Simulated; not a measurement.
# Zr in Al(100), 2x2: scattering by a point defect

Wanted: the reflection from a plane of defects, Zr in Al(100), 2x2, and the resistivity it implies.

Program: an electronic-structure code. Level of theory: plane-wave DFT, PBE, PAW files; ballistic transport by layer matching (Landauer), zero bias; PAW set soft_1, in the first sound run; inputs show where later runs differ. Results are calculated unless marked as measured.

## (1) The starting structure

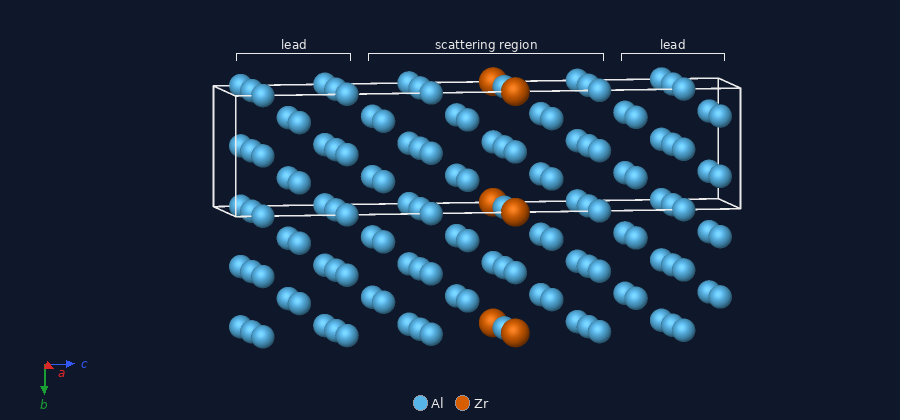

The starting structure, seen from the side, with the c axis across the page (aluminium blue, zirconium orange). 1×2×1 cells are drawn. Some periodic images of atoms are drawn too.

The cell holds 48 atoms: 47 Al and 1 Zr. Cell: a = 5.725 Å, b = 5.725 Å, c = 24.288 Å, α = 90.0°, β = 90.0°, γ = 90.0°. It derives from Al. Regions: lead, 24 atoms (24 Al); scattering region, 24 atoms (23 Al and 1 Zr). The structure is stacked along c, and the current runs across the ab planes.

## (2) Transmission at ideal sites

The defect sits in one plane of the supercell, all atoms on ideal sites; the layers about the cell's end are the lead. The mesh across the current, 10×10, is finer than the density's, because channels open and close sharply across the zone. Energies from -0.1 to 0.1 eV in steps of 0.05 eV are too few for the program's thermal sum, so it prints no conductance; for a metal the transmission near the Fermi level serves, at a fraction of the cost.

The input, input.yaml:

```yaml
crystal:
  lattice:
    - [5.7246940741, 0.0, 0.0]
    - [0.0, 5.7246940741, 0.0]
    - [0.0, 0.0, 24.28782]
  atoms:
    - { symbol: Al, position: [0.0, 0.0, 0.0416666667] }
    - { symbol: Al, position: [0.0, 0.5, 0.0416666667] }
    - { symbol: Al, position: [0.5, 0.0, 0.0416666667] }
    - { symbol: Al, position: [0.5, 0.5, 0.0416666667] }
    - { symbol: Al, position: [0.25, 0.25, 0.125] }
    - { symbol: Al, position: [0.25, 0.75, 0.125] }
    - { symbol: Al, position: [0.75, 0.25, 0.125] }
    - { symbol: Al, position: [0.75, 0.75, 0.125] }
    - { symbol: Al, position: [0.0, 0.0, 0.2083333333] }
    - { symbol: Al, position: [0.0, 0.5, 0.2083333333] }
    - { symbol: Al, position: [0.5, 0.0, 0.2083333333] }
    - { symbol: Al, position: [0.5, 0.5, 0.2083333333] }
    - { symbol: Al, position: [0.25, 0.25, 0.2916666667] }
    - { symbol: Al, position: [0.25, 0.75, 0.2916666667] }
    - { symbol: Al, position: [0.75, 0.25, 0.2916666667] }
    - { symbol: Al, position: [0.75, 0.75, 0.2916666667] }
    - { symbol: Al, position: [0.0, 0.0, 0.375] }
    - { symbol: Al, position: [0.0, 0.5, 0.375] }
    - { symbol: Al, position: [0.5, 0.0, 0.375] }
    - { symbol: Al, position: [0.5, 0.5, 0.375] }
    - { symbol: Al, position: [0.25, 0.25, 0.4583333333] }
    - { symbol: Al, position: [0.25, 0.75, 0.4583333333] }
    - { symbol: Al, position: [0.75, 0.25, 0.4583333333] }
    - { symbol: Al, position: [0.75, 0.75, 0.4583333333] }
    - { symbol: Zr, position: [0.0, 0.0, 0.5416666667] }
    - { symbol: Al, position: [0.0, 0.5, 0.5416666667] }
    - { symbol: Al, position: [0.5, 0.0, 0.5416666667] }
    - { symbol: Al, position: [0.5, 0.5, 0.5416666667] }
    - { symbol: Al, position: [0.25, 0.25, 0.625] }
    - { symbol: Al, position: [0.25, 0.75, 0.625] }
    - { symbol: Al, position: [0.75, 0.25, 0.625] }
    - { symbol: Al, position: [0.75, 0.75, 0.625] }
    - { symbol: Al, position: [0.0, 0.0, 0.7083333333] }
    - { symbol: Al, position: [0.0, 0.5, 0.7083333333] }
    - { symbol: Al, position: [0.5, 0.0, 0.7083333333] }
    - { symbol: Al, position: [0.5, 0.5, 0.7083333333] }
    - { symbol: Al, position: [0.25, 0.25, 0.7916666667] }
    - { symbol: Al, position: [0.25, 0.75, 0.7916666667] }
    - { symbol: Al, position: [0.75, 0.25, 0.7916666667] }
    - { symbol: Al, position: [0.75, 0.75, 0.7916666667] }
    - { symbol: Al, position: [0.0, 0.0, 0.875] }
    - { symbol: Al, position: [0.0, 0.5, 0.875] }
    - { symbol: Al, position: [0.5, 0.0, 0.875] }
    - { symbol: Al, position: [0.5, 0.5, 0.875] }
    - { symbol: Al, position: [0.25, 0.25, 0.9583333333] }
    - { symbol: Al, position: [0.25, 0.75, 0.9583333333] }
    - { symbol: Al, position: [0.75, 0.25, 0.9583333333] }
    - { symbol: Al, position: [0.75, 0.75, 0.9583333333] }
kpoints:
  mp_grid: { grid: [4, 4, 1] }
hamiltonian:
  xc: pbe
  pseudopotentials: { kind: paw, paw: { folder: soft_1 } }
scf:
  occupations: { method: fermi_dirac, width: 0.1 }
output:
  transmission: { leads: [[0, 4]], kmesh: [10, 10], e_range: [-0.1, 0.1], de: 0.05 }
  write_potential: true
  write_density: true
  volumetric_format: npy
  elf: true
```

Launch:

```
dft run input.yaml --threads 4 --pin off --max-ram 15360MiB --backend cpu --events-out ev --progress --plain --runs-dir out
```

Numbers of over 12 decimals in the logs are rounded to 6 here.

Output:

```text
Engine: dft, aarch64-unknown-linux-gnu
Pseudopotentials: kind: paw
Pseudopotential: Al, paw, valence charge 3, recommended cutoff 420 eV (normal), soft_1/Al.paw
Pseudopotential: Zr, paw, valence charge 12, recommended cutoff 420 eV (normal), soft_1/Zr.paw
Functional definition: PBE
  parameter kappa = 0.804
  parameter beta = 0.066725
  exchange = pbe_x(kappa = kappa, mu = beta*pi^2/3)
  correlation = pbe_c(beta = beta)
Crystal: 48 atoms, lattice volume = 795.963 Å³
Basis set: ecut = 420 eV, 15629 PW (Γ)
Bands: 125, of which v1, the nominal top of the filled ones, is band 77 counted from 1 (76 counted from 0)
Symmetry: 16 space group operations
Space group: P4/mmm (ITA 123), of the structure as read, at distance tolerance 9.3e-5 Å
k-points: 6 of 16
Non-local potential: Al, projectors of the file, l = 0: 2, l = 1: 2, l = 2: 1
Non-local potential: Zr, projectors of the file, l = 0: 3, l = 1: 2, l = 2: 2, l = 3: 1
PAW form: soft (Blöchl's): semilocal exchange-correlation on the pseudo side does not see the compensation charge
PAW one-centre angular grid: Al, 110 points (default); XC on 64 Gauss nodes
PAW one-centre angular grid: Zr, 590 points (default); XC on 64 Gauss nodes
Initial density: superposition of atomic densities (chi_scale 0.1, normalization cell, long waves kept (reshape's long-wave potential 0.65 eV rms))
Initial wavefunctions: pseudopotential atomic-orbital guess
Functional: x = pbe(κ = 0.804, μ = 0.219515), c = pbe(β = 0.066725)
SCF iter   1: F=—  HF=-29459.614447 eV  |F-HF|=—  |Δ(HF+E_count)|=         —  Δρ=4.21e-2  dr2=5.70e2  ethr=3.10e-3  ⟨swp⟩=6.2  Hψ=3617  notcnv=0  defer=12
preconditioner: auto → Kerker (q_TF=auto, 2.073 Å⁻¹)  [metal: Δε(μ)=0.026 eV  Ē_g=6.645 eV  σ=0.100 eV  W_gap=0.07  n_scr=112 (ndim 8)  ℏωp=15.8 eV  f_vac=0.000  D(μ)=22.77/eV (n_scr^D=148)]
SCF iter   2: F=—  HF=-29451.837897 eV  |F-HF|=—  |Δ(HF+E_count)|=    7.78e0  Δρ=2.39e-2  dr2=1.81e2  ethr=3.10e-3  ⟨swp⟩=3.0  Hψ=1068  notcnv=0  defer=70
SCF iter   3: F=—  HF=-29447.924980 eV  |F-HF|=—  |Δ(HF+E_count)|=    3.91e0  Δρ=3.94e-3  dr2=3.05e-1  ethr=3.10e-3  ⟨swp⟩=3.0  Hψ=1469  notcnv=0  defer=74
SCF iter   4: F=—  HF=-29447.883977 eV  |F-HF|=—  |Δ(HF+E_count)|=   4.10e-2  Δρ=1.06e-3  dr2=2.19e-2  ethr=1.99e-4  ⟨swp⟩=1.5  Hψ=705  notcnv=0  defer=74
SCF iter   5: F=—  HF=-29447.879646 eV  |F-HF|=—  |Δ(HF+E_count)|=   4.33e-3  Δρ=2.17e-4  dr2=4.34e-4  ethr=1.43e-5  ⟨swp⟩=1.8  Hψ=958  notcnv=0  defer=74
SCF iter   6: F=—  HF=-29447.879554 eV  |F-HF|=—  |Δ(HF+E_count)|=   9.18e-5  Δρ=6.61e-5  dr2=5.48e-5  ethr=2.83e-7  ⟨swp⟩=2.0  Hψ=1106  notcnv=0  defer=74
SCF iter   7: F=—  HF=-29447.879564 eV  |F-HF|=—  |Δ(HF+E_count)|=   9.91e-6  Δρ=1.16e-5  dr2=2.19e-6  ethr=3.58e-8  ⟨swp⟩=2.0  Hψ=1197  notcnv=0  defer=74
SCF iter   8: F=-29447.879564 eV  HF=-29447.879564 eV  |F-HF|=1.45e-8  |Δ(HF+E_count)|=   3.75e-7  Δρ=1.07e-6  dr2=2.04e-8  ethr=6.54e-11  ⟨swp⟩=18.3  Hψ=3950  notcnv=0
SCF 1 converged in 8 iterations: F = -29447.879564 eV  dr2 = 2.04e-8
  greatest PAW one-centre occupation: 0.997 electrons in one spin orbital (limit 2), on the Zr atom at site 24 (counted from 0), in its partial waves of l = 0
transmission: 70 of 672 steps passed
transmission: 142 of 672 steps passed
[...]
transmission: 672 of 672 steps passed
SCF converged after 8 iterations
Free energy (F): -29447.879564 eV
Harris-Foulkes:  -29447.879564 eV  (|F-HF|=1.45e-8)
Internal energy: -29447.166101 eV  (E = F + TS)
E sigma→0 (E₀):  -29447.522832 eV
Entropy (-TS):   -0.713463 eV (-14.864 meV/atom)
Fermi energy:    8.053753 eV
--- Per-component energies (eV) ---
  E_band       = 358.376683
  E_kinetic    = 1377.809168
  E_local      = -1267.526786  (includes V_loc(G=0)·N_el)
  E_nonlocal   = 545.933010
  E_hartree    = 758.486659
  E_xc         = -1927.246809
  E_vxc        = -1555.478745  (∫ρ·V_xc dr)
  E_paw        = -25026.688956  (= ΣΔE_a)
  E_vpaw       = -259.332386  (= ΣTr[D̂ρ^β])
  E_aug_tail   = -0.000129  (compensation charges beyond the density's cutoff)
  E_ewald      = -3907.932258
  E_smearing   = -0.713463  (= −TS)
  E_closure    = 0.000000  (closes the sum)
  Σ components = -29447.879564   (vs F -29447.879564, Δ=0.00e0)
--- Band table (eV; the first three rows and the last of 6) ---
  k-point 0: bands = [... 73 lower, 7.3412, 7.3574, 7.3574, 7.3753, 7.3753, 7.4313, 7.4678, 7.4778, ... 44 higher]
  k-point 1: bands = [... 73 lower, 7.6985, 7.7524, 7.7551, 7.8282, 8.0066, 8.1787, 8.3443, 8.4493, ... 44 higher]
  k-point 2: bands = [... 73 lower, 7.7985, 7.9165, 7.9203, 8.0140, 8.2168, 8.3044, 8.4541, 8.5217, ... 44 higher]
  k-point 5: bands = [... 73 lower, 8.2734, 8.4938, 8.5775, 8.5775, 8.7760, 8.7760, 8.8008, 8.9472, ... 44 higher]
--- Transmission ---
  basis      : 293 plane waves across, 32 finite elements along
  points     : 21, standing for a mesh of 10 x 10
  energies   : 5 from -0.100000 to 0.100000 eV about the Fermi level, 0.050000 eV apart; the leads are filled to 0.000000 eV, and channels, transmission and decay are at 0.000000 eV
  crystal 0  : Al4, at the sites [0, 4], period 2.0240 Å, over 22.26 Å; its Hamiltonian steps by up to 17.7 meV
    offset         : up to 0.0000 Å between an atom of the period and one for which it stands
    channels       : 6.290000e0 a spin
    conductance    : none, the energies end too early or step too widely for 300 K: set another output.transmission.e_range or a lower de, or, where they end at an eighth of basis.ecutwfc, a higher one
  junction   : crystal 0 to crystal 0, 1.33 to 23.59 Å
    transmission   : 3.948914e0 a spin
    conductance    : none, the energies end too early or step too widely for 300 K: set another output.transmission.e_range or a lower de, or, where they end at an eighth of basis.ecutwfc, a higher one
```

Run time: 4.3 min. Hardware: 4 threads of Arm Neoverse V2, shared host; peak memory 2.5 GiB.

This run has no spin polarisation although its electron count is odd.

This step gave:

| Quantity | Value |
| --- | --- |
| free energy | -29447.8796 eV |
| energy at zero smearing | -29447.5228 eV |
| Fermi energy | 8.054 eV |
| cell area | 32.77 Å² |
| transmission per spin nearest the Fermi level | 3.949 |
| open channels per spin nearest the Fermi level | 6.29 |
| step of the lead's potential | 17.7 meV |

Per spin. Transmission, zone mean against energy, zero at the Fermi level:

```
energy (eV)  transmission, zone mean
    -0.1000                     3.95
    -0.0500                     3.89
     0.0000                     3.95
     0.0500                     4.08
     0.1000                     4.11
```

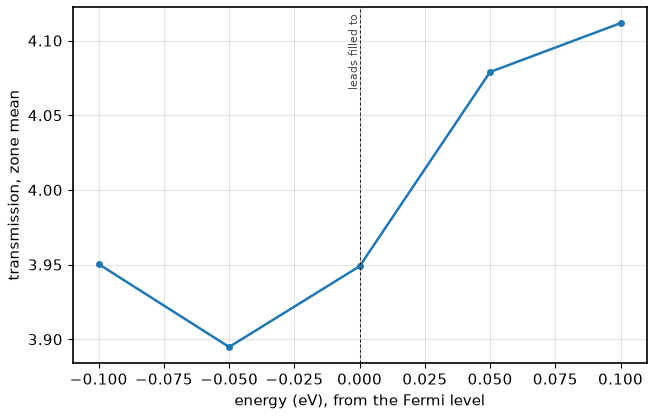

Transmission, zone mean against energy.

Per spin. Table of open channels, zone mean, lead by energy, zero at the Fermi level:

```
energy (eV)  open channels, zone mean, lead
    -0.1000                            6.21
    -0.0500                            6.13
     0.0000                            6.29
     0.0500                            6.37
     0.1000                            6.49
```

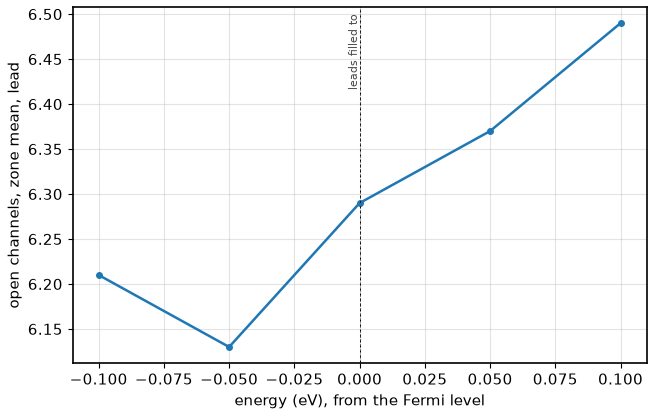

Open channels, zone mean, lead against energy.

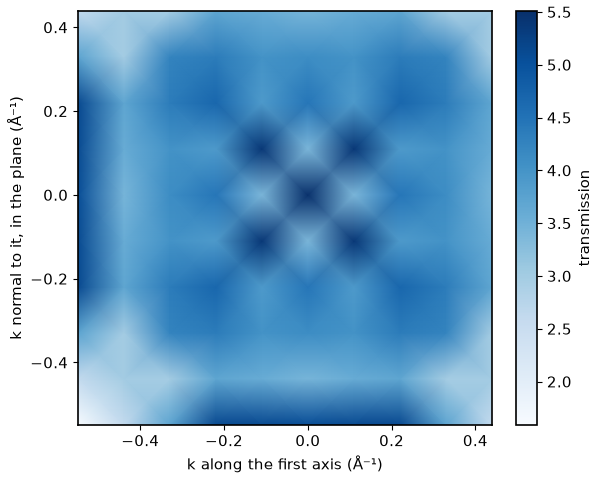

Transmission over k1 and k2. At 0.0000 eV from the Fermi level.

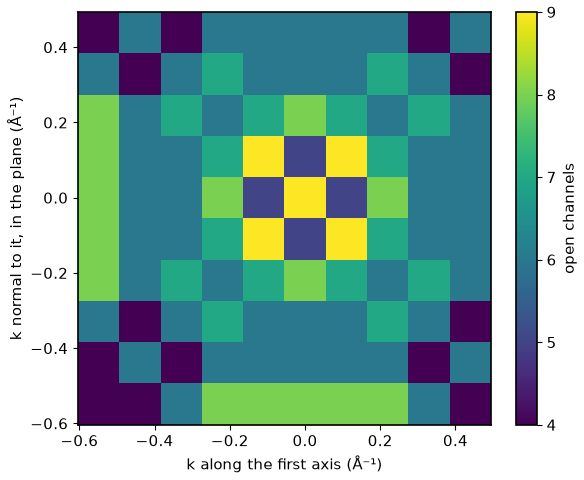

Open channels over k1 and k2. At 0.0000 eV from the Fermi level.

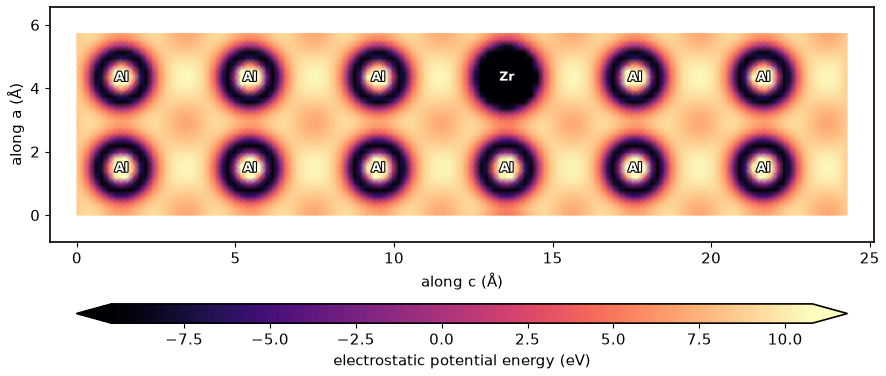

Electrostatic potential energy in the ca plane at fractional y = 0.000, with atoms of Al and Zr within 0.2 Å of it. With pseudopotentials it is smooth inside the atoms' cores, unlike the true potential. The map starts off the cell's origin, so that atoms lie inside it.

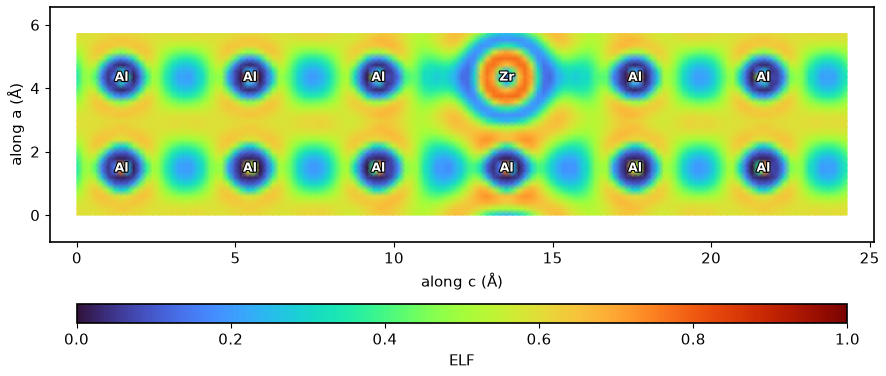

ELF in the ca plane at fractional y = 0.000, with atoms of Al and Zr within 0.2 Å of it. It is the smooth field of the valence electrons, not physical close to the nuclei. The map starts off the cell's origin, so that atoms lie inside it.

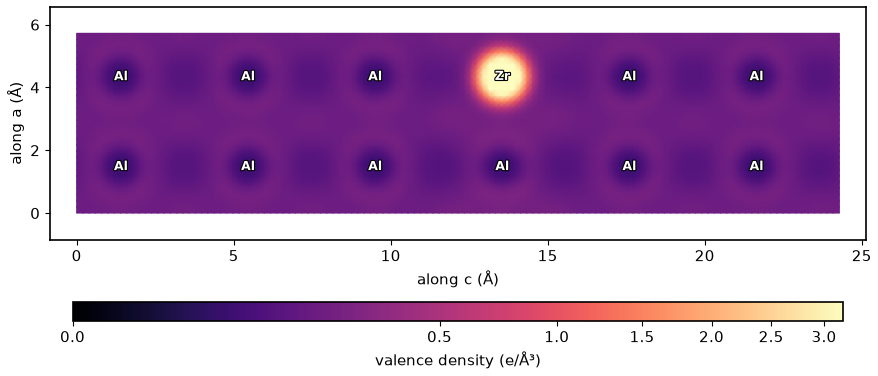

Valence density in the ca plane at fractional y = 0.000, with atoms of Al and Zr within 0.2 Å of it. It is the smooth field of the valence electrons, not physical close to the nuclei. The map starts off the cell's origin, so that atoms lie inside it. The colour scale is stretched toward low values.

Over the solved energies the transmission per spin lies between 3.89 and 4.11, out of 6.30 channels of the lead on average (up to 6.49).

## (3) Resistance at ideal sites

This step: plane-wave DFT, PBE, PAW files; ballistic transport by layer matching (Landauer), zero bias; area resistance of the defect plane and resistivity an atomic per cent; PAW set soft_1.

Numbers from this step:

| Property | Result |
| --- | --- |
| area resistance | 0.3890 fΩ m² |
| T over the leads' mean channel count | 0.6345 |
| resistivity per at.% scaled from this dense plane, with the factor 3/4 for isotropic scattering | 5.765 µΩ cm |

Averaged over the energies near the Fermi level, 63.5 % of the channels pass, which makes 0.389 fΩ m².

By hand, with T and the leads' channels N averaged over the energies near the Fermi level: RA = A (h/2e²)(1/T − 1/N) = 32.77×10⁻²⁰ m² × 12 906 Ω × (1/3.974 − 1/6.263) = 0.389 fΩ m². Per atomic per cent: RA × A / V_atom × 0.01 × 3/4 = 5.77 µΩ cm, with the host's V_atom = 16.58 Å³.

[end of part 1 of 3]

[Logs are printed without paths, hosts, clocks, repeated set-up lines and the standing remarks that a program may print on its own settings, such as how far it seeks lower states.]

[Hosts, paths, dates, database ids (printed as entryN), source tags and the programs' standing remarks are cut or masked in the printed files.]
